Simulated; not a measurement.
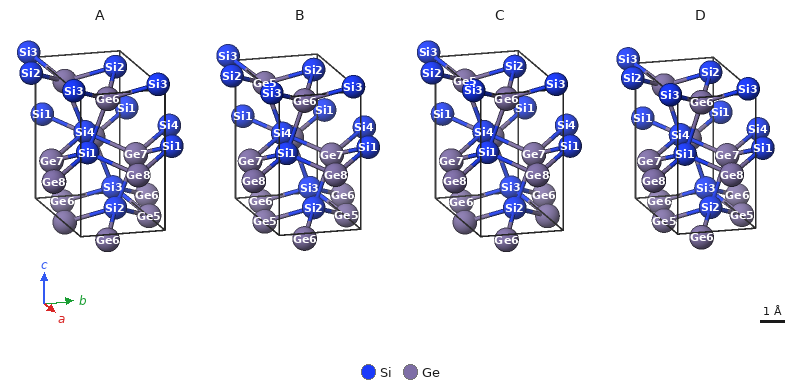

4 geometries from one relaxation of solid SiGe (a generated structure, set up in Pna2_1) (coarse preliminary run), in shuffled order. Style: ball-and-stick. Shown: the cell of the calculation, slightly off an axis.

All numbers below come from DFT PBE, scalar-relativistic, plane waves, PAW. (plane-wave cutoff 420 eV; k-point mesh 4 × 6 × 4; occupations gaussian; smearing width 0.1 eV; no spin polarisation; cell and atoms relaxed; force threshold 0.04 eV/Å; at most 70 steps)

Question: Order the frames from highest to lowest energy.

Answer: D, B, C, A. They are steps 0, 1, 2, 5, at +257 meV per atom, +49.5 meV per atom, +7.2 meV per atom relative to the last. The largest moves relative to the cell, 0.067 Å, are those of Ge5, Ge6, Ge7 and Ge8. Ge8 goes roughly along [1 −3 −1]. Largest moves by element: Ge 0.067 Å, Si 0.054 Å. The volume changes by +21.2 %, with a 6.342 → 6.798 Å (+7.2 %), b 3.503 → 3.791 Å (+8.2 %), c 6.017 → 6.286 Å (+4.5 %). Among the contacts that change: Si1–Ge8 2.230 → 2.434 Å, Si1–Ge6 2.370 → 2.488 Å, Si1–Ge7 2.380 → 2.479 Å. Among the angles between lasting bonds that change: Si1–Ge6–Si3 94.4° → 91.4°, Ge6–Si1–Ge8 124.7° → 127.4°, Ge6–Si1–Ge8 94.4° → 92.3°. The space group stays Pna2_1 (No. 33). Over 3 accepted moves (5 points after the start) the energy falls by 257 meV per atom. The largest force component goes from 1.4 to 0.012 eV/Å. The pressure goes from 24.13 to 0.05 GPa. The line search rejected the trial step at point 3 of the run, counted from 0. At 1 point the geometry stayed and the basis and grid were re-selected for the new cell (energy shift of 2.3 meV per atom at most each time).

Cost: the PBE cell relaxation behind this (8 atoms in its input) needed 2 min of wall time on one thread of Arm Neoverse V2, with a peak memory of 0.47 GiB. Command: `dft run input.yaml --threads 1 --pin off --max-ram 2560MiB --backend cpu --events-out ev --progress --plain --runs-dir out`. The host was shared, and the program was a development build.
